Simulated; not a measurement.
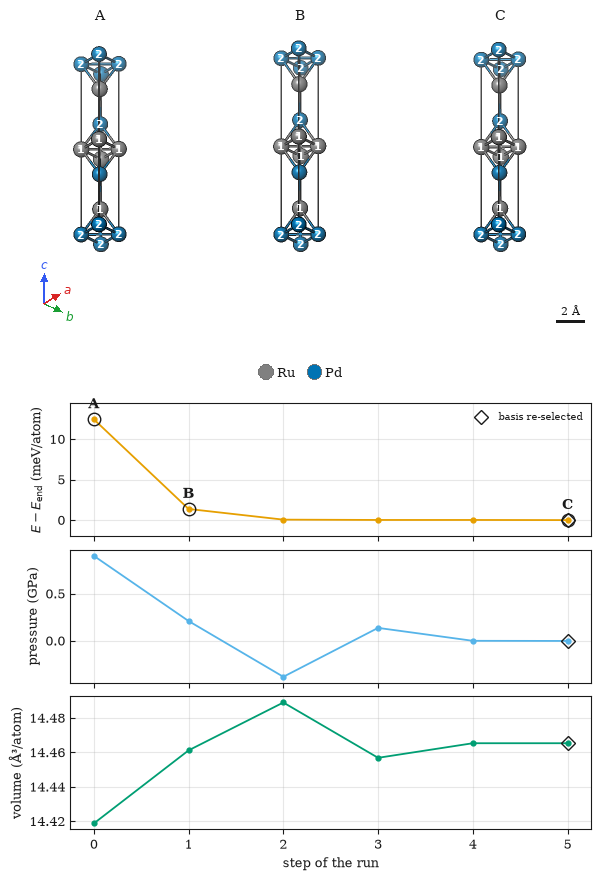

Frames of a relaxation of solid PdRu (built on the CuPt (L1_1)_166 type), marked on the history of the run. Style: ball-and-stick. Shown: the conventional cell (3 times the calculation's cell), from a free direction. Lengths and directions refer to the drawn axes.

Case: CuPt (L1_1) type (R-3m, No. 166).

Theory: DFT PBE, scalar-relativistic, plane waves, PAW.

Input
```yaml
crystal:
  lattice:
    - [1.3774542973, 0.7952736093, 4.3874470211]
    - [-1.3774542973, 0.7952736093, 4.3874470211]
    - [0.0, -1.5905472187, 4.3874470211]
  atoms:
    - { symbol: Ru, position: [0.5, 0.5, 0.5] }
    - { symbol: Pd, position: [0.0, 0.0, 0.0] }
basis:
  ecutwfc: 420
kpoints:
  mp_grid: { grid: [24, 24, 24] }
hamiltonian:
  xc: pbe
scf:
  occupations: { method: gaussian, width: 0.1 }
output:
  forces: true
  stress: true
  eigenvalues: true
relax:
  adjacent_minimum: "off"
  f_tol: 0.01
  max_steps: 80
  cell: { stress_tol: 0.05 }
```

Command:
```bash
dft run input.yaml --threads 1 --pin off --max-ram 2560MiB --backend cpu --events-out ev --progress --plain --runs-dir out
```

Question: Describe the path.

Answer: Over 4 accepted moves (5 points after the start) the energy falls by 12.4 meV per atom. All forces vanish by symmetry, so only the cell relaxes. The pressure goes from 0.90 to 0.00 GPa. The SCF was repeated once at an unchanged geometry on a basis and grid sized afresh for the cell, which shifted the energy by less than 0.05 meV per atom at most. No atom moves by more than 0.005 Å relative to the cell. Cell: a = b 2.755 → 2.724 Å (−1.1 %), c 13.162 → 13.511 Å (+2.6 %). Volume +0.3 %. Near-neighbour distances that change, for instance: Ru1–Pd2 2.710 → 2.746 Å, Pd2–Pd2 2.755 → 2.724 Å, Ru1–Ru1 2.755 → 2.724 Å. The space group stays R-3m (No. 166). From step 0 to 1: volume +0.3 %, energy −11.1 meV per atom. From step 1 to 5: energy −1.4 meV per atom.

| step | E − E(0), meV/atom | pressure, GPa | volume, Å³/atom | note |
| --- | --- | --- | --- | --- |
| 0 | 0.00 | 0.90 | 14.419 |  |
| 1 | -11.07 | 0.21 | 14.461 |  |
| 2 | -12.39 | -0.38 | 14.489 |  |
| 3 | -12.43 | 0.14 | 14.457 |  |
| 4 | -12.43 | 0.00 | 14.465 |  |
| 5 | -12.44 | 0.00 | 14.465 | same geometry, new basis |

Timing: the PBE cell relaxation behind this (2 atoms in its input) took 1.9 min on one thread of Intel Xeon 6975P-C (Granite Rapids), with a peak memory of 0.98 GiB. The host was shared, and the program was a development build.
